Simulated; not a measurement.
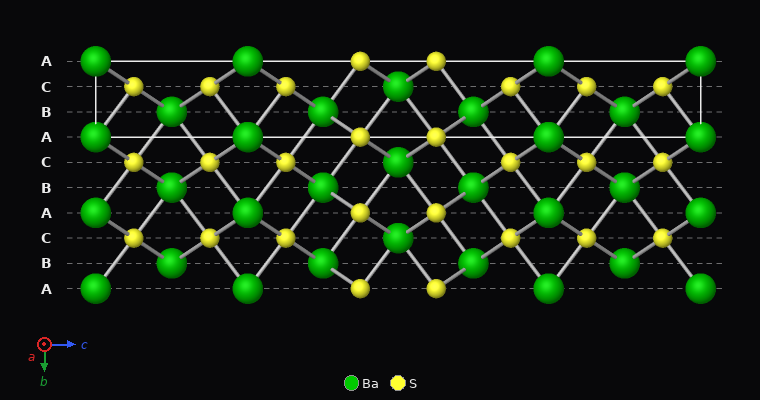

The picture looks along a close-packed row of the hexagonal mesh; c points to the right. The dashed lines mark the three columns A (0, 0), B (1/3, 2/3) and C (2/3, 1/3). The sequence starts with the first layer at or above the cell's origin.

BaS (space group P-6m2, No. 187): the end point of a relaxation with DFT PBE, scalar-relativistic, plane waves, PAW; the starting structure was generated, so it need not be a known form of this composition.

Q: Read off the stacking sequence over one period.

A: Ba(A) – S(C) – Ba(B) – S(C) – Ba(A) – S(C) – Ba(B) – S(A) – Ba(C) – S(A) – Ba(B) – S(C) – Ba(A) – S(C) – Ba(B) – S(C) (16 layers in 30.73 Å).

Q: How are the S layers alone stacked?

A: S layers alone: CCCAACCC, a sequence in which some neighbouring layers lie directly above each other.

Q: Which positions between or in the S layers do the other atoms fill?

A: Ba: six trigonal-prismatic sites and two octahedral sites in each hexagonal cell.

Heights of the layers:

```tsv
layer	atoms (column)	height (Å)	to next (Å)
1	Ba(A)	0.00	1.93
2	S(C)	1.93	1.93
3	Ba(B)	3.86	1.93
4	S(C)	5.80	1.93
5	Ba(A)	7.72	1.93
6	S(C)	9.66	1.89
7	Ba(B)	11.55	1.89
8	S(A)	13.44	1.93
9	Ba(C)	15.36	1.93
10	S(A)	17.29	1.89
11	Ba(B)	19.18	1.89
12	S(C)	21.07	1.93
13	Ba(A)	23.01	1.93
14	S(C)	24.93	1.93
15	Ba(B)	26.87	1.93
16	S(C)	28.80	1.93
```

Cost: the PBE cell relaxation behind this (16 atoms in its input) took 9.5 min of wall time on one thread of Arm Neoverse V2, with a peak memory of 1.1 GiB. Launch command: `dft run input.yaml --threads 1 --pin off --max-ram 2560MiB --backend cpu --events-out ev --progress --plain --runs-dir out`. The host was shared, and the program was a development build.
